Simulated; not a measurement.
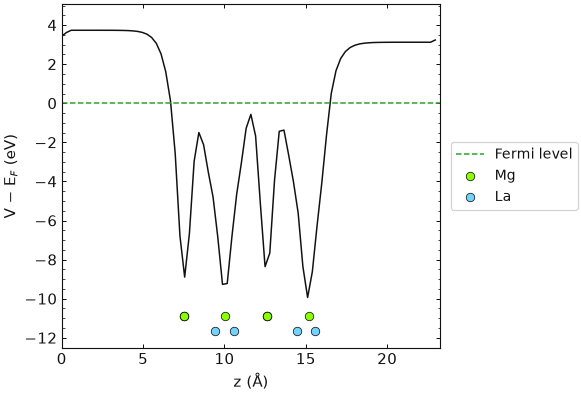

Plane-averaged electrostatic potential energy of an electron across the slab; circles at the bottom mark the heights of the atoms (positions after relaxation).

System: a (111) slab cut from LaMg₂ (Fd-3m), ended by La above and Mg below, 12 atoms in the cell. Starting structure of the relaxation:

```yaml
crystal:
  lattice:
    - [6.21335, 0.00000, 0.00000]
    - [-3.10667, 5.38092, 0.00000]
    - [0.00000, 0.00000, 23.24391]
  atoms:
    - { symbol: Mg, position: [0.83333, 0.16667, 0.32267] }
    - { symbol: Mg, position: [0.83333, 0.66667, 0.32267] }
    - { symbol: Mg, position: [0.33333, 0.16667, 0.32267] }
    - { symbol: La, position: [0.33333, 0.66667, 0.40451] }
    - { symbol: Mg, position: [0.66667, 0.33333, 0.43179] }
    - { symbol: La, position: [0.00000, 0.00000, 0.45908] }
    - { symbol: Mg, position: [0.50000, 0.50000, 0.54092] }
    - { symbol: Mg, position: [0.50000, 0.00000, 0.54092] }
    - { symbol: Mg, position: [0.00000, 0.50000, 0.54092] }
    - { symbol: La, position: [0.00000, 0.00000, 0.62277] }
    - { symbol: Mg, position: [0.33333, 0.66667, 0.65005] }
    - { symbol: La, position: [0.66667, 0.33333, 0.67733] }
```

Level of theory: DFT PBE, scalar-relativistic, plane waves, PAW, no spin polarisation, 6×6×1 k mesh, 420 eV cutoff, Gaussian smearing of 0.1 eV.

**Read off the work function of each face.**

The work function is 3.12 eV at the right face and 3.74 eV at the left.

**How thick are slab and vacuum?**

The outermost atoms are 8.0 Å apart, which leaves 15.2 Å of vacuum in a cell 23.2 Å high.

**Do the two faces differ, and what does that say about the slab's dipole?**

The vacuum level is 0.61 eV higher at the left than at the right, so the slab carries a dipole along its normal; the ramp in the vacuum, at or near the edge of the plot, is the dipole correction that keeps each side flat.

The PBE relaxation behind this (12 atoms in its input) took 50 s of wall time on 4 threads of Arm Neoverse V1, with a peak memory of 1.6 GiB. Command: `dft run input.yaml --threads 4 --pin off --max-ram 10240MiB --backend cpu --events-out ev --progress --plain --runs-dir out`. The host was shared, so the time is rough. The program was a development build.
